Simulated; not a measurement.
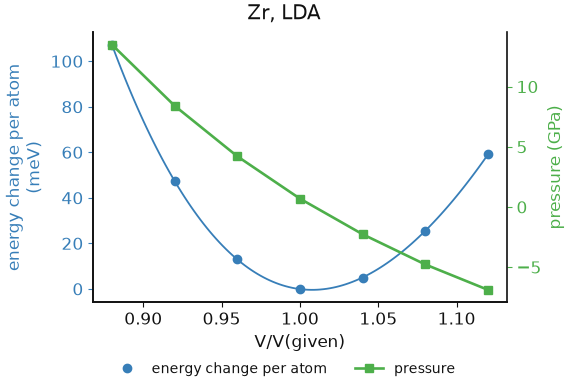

How it was computed, with an electronic-structure code: plane-wave DFT, scalar-relativistic PAW made under PBE with cores redone for the functional, no dispersion; the given relaxed cell is scaled uniformly, energy at zero smearing counts from the unscaled cell, pressure at the given Fermi-Dirac smearing is positive in compression. Level: LDA, no spin polarisation.

```
       setting     value
   wave cutoff    420 eV
smearing width    0.1 eV
        k mesh  13×13×13
```

Cell as given: a = 2.832 Å, b = 2.832 Å, c = 2.832 Å, α = 90.00°, β = 90.00°, γ = 90.00°; 1 atom.

Energy change per atom and pressure against V/V(given) for Zr, space group Pm-3m (No. 221).

V(given) is 22.71 Å³/atom.

A third-order Birch–Murnaghan fit gives V0 = 22.88 Å³/atom, B0 = 77.9 GPa and B′ = 3.2. The energy change per atom is 107 meV at V/V(given) 0.88 and 59 meV at 1.12; the lowest computed point is at V/V(given) 1.00 (0 meV). The pressure falls from 13.49 GPa at V/V(given) 0.88 to −6.89 GPa at 1.12, and changes sign near 1.01.

One of the inputs:
```
crystal:
  lattice:
    - [2.7933989901, 0.0, 0.0]
    - [0.0, 2.7933989901, 0.0]
    - [0.0, 0.0, 2.7933989901]
  atoms:
    - { symbol: Zr, position: [0.0, 0.0, 0.0] }
hamiltonian:
  xc: lda
  pseudopotentials:
    kind: paw
    paw:
      Zr: "pseudopotentials/Zr.paw"
basis:
  ecutwfc: 420
  fft_grid_basis: typed
kpoints:
  mp_grid: { grid: [13, 13, 13], shift: [0, 0, 0] }
magnetization:
  spin_polarized: false
scf:
  occupations: { method: fermi_dirac, width: 0.1 }
  lower_state_search: "off"
output:
  stress: true
```

Run times: 7 timed runs behind this took 0.69 to 0.95 s of wall time each (median 0.71 s), on 2 threads of Arm Neoverse V1. The hosts were shared, so the times are rough. The program was a development build.
